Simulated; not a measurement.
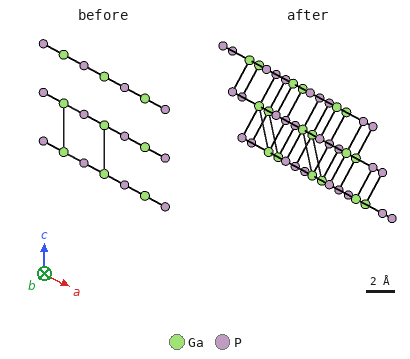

The structure of solid GaP (a generated structure, set up in I4/mmm) (coarse preliminary run) before (left) and after (right) a relaxation, at one scale.

A ball-and-stick model of the cell of the calculation, repeated 2 × 1 × 2 with one cell outlined, seen along the b axis.

Computed with an electronic-structure code, DFT PBE, scalar-relativistic, plane waves, PAW.

Input file:
```yaml
crystal:
  lattice:
    - [-2.17765938, 2.17765938, 1.96915848]
    - [2.17765938, -2.17765938, 1.96915848]
    - [2.17765938, 2.17765938, -1.96915848]
  atoms:
    - { symbol: Ga, position: [0.0, 0.0, 0.0] }
    - { symbol: P, position: [0.5, 0.5, 0.0] }
basis:
  ecutwfc: 420
kpoints:
  mp_grid: { grid: [6, 6, 6] }
hamiltonian:
  xc: pbe
scf:
  occupations: { method: gaussian, width: 0.1 }
  lower_state_search: "off"
output:
  forces: true
  stress: true
  eigenvalues: true
relax:
  adjacent_minimum: "off"
  f_tol: 0.04
  max_steps: 70
  cell: { stress_tol: 0.4 }
```

Command:
```bash
dft run input.yaml --threads 1 --pin off --max-ram 2560MiB --backend cpu --events-out ev --progress --plain --runs-dir out
```

Summarise the run.

Over 9 accepted moves (11 points after the start) the energy falls by 2.601 eV per cell of the calculation. All forces vanish by symmetry, so only the cell relaxes. The pressure goes from 29.74 to 0.02 GPa. The SCF was repeated twice at an unchanged geometry on a basis and grid sized afresh for the cell, which shifted the energy by 51.5 meV per cell of the calculation at most. No atom moves by more than 0.005 Å relative to the cell. The volume changes by −8.1 %, with a = b = c 3.655 → 3.646 Å (−0.3 %), α 106.9° → 119.9°, β 106.9° → 119.9°, γ 114.8° → 90.1°. Among the contacts that change: Ga1–P2 1.969 → 2.576 Å, Ga1–P2 (another image) 3.080 → 2.581 Å. The space group, which depends on the tolerance, stays I4/mmm (No. 139).

The PBE cell relaxation behind this (2 atoms in its input) needed 38 s of wall time on one thread of AMD EPYC (Zen 3), with a peak memory of 0.33 GiB. The host was shared, so the time is rough. The program was a development build.
